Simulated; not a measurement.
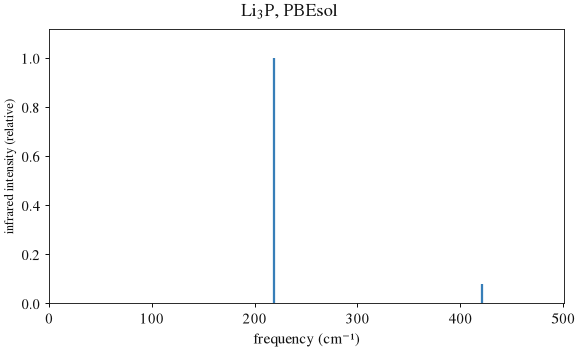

The picture above shows the infrared spectrum of the zone-centre phonons for Li₃P, space group Fm-3m (No. 225) (cell built by us, not taken from a database). The spectrum is scaled to its strongest line. These are zero-field (TO) frequencies; inactive modes don't show.

Structure:
```
CELL_PARAMETERS angstrom
0.00000 2.94618 2.94618
2.94618 0.00000 2.94618
2.94618 2.94618 0.00000
ATOMIC_POSITIONS crystal
Li 0.25000 0.25000 0.25000
Li 0.75000 0.75000 0.75000
Li 0.50000 0.50000 0.50000
P 0.00000 0.00000 0.00000
```

Calculation: perturbation theory at the zone centre of a relaxed insulator, optical modes (intensities summed over a level), dielectric tensors and Born charges, a negative frequency is imaginary, spin-unpolarised plane waves. Level: PBEsol.

```
            setting   value
periodic directions       3
         potentials     PAW
        wave cutoff  420 eV
             k mesh   6×6×6
```

### Which are the strongest infrared lines?

The strongest infrared line is at 219.3 cm⁻¹, followed by 420.7 (8 % of it).

Keep in mind: response not fully shown to be converged on the k mesh.

Timing: the PBEsol phonon run behind this took 18 s of wall time on 2 threads of Arm Neoverse V1, with a peak memory of 0.43 GiB. Command: `dft run input.yaml --threads 2 --pin off --max-ram 2211MiB --backend cpu --events-out ev --progress --plain --runs-dir out`. The host was shared, and the program was a development build.
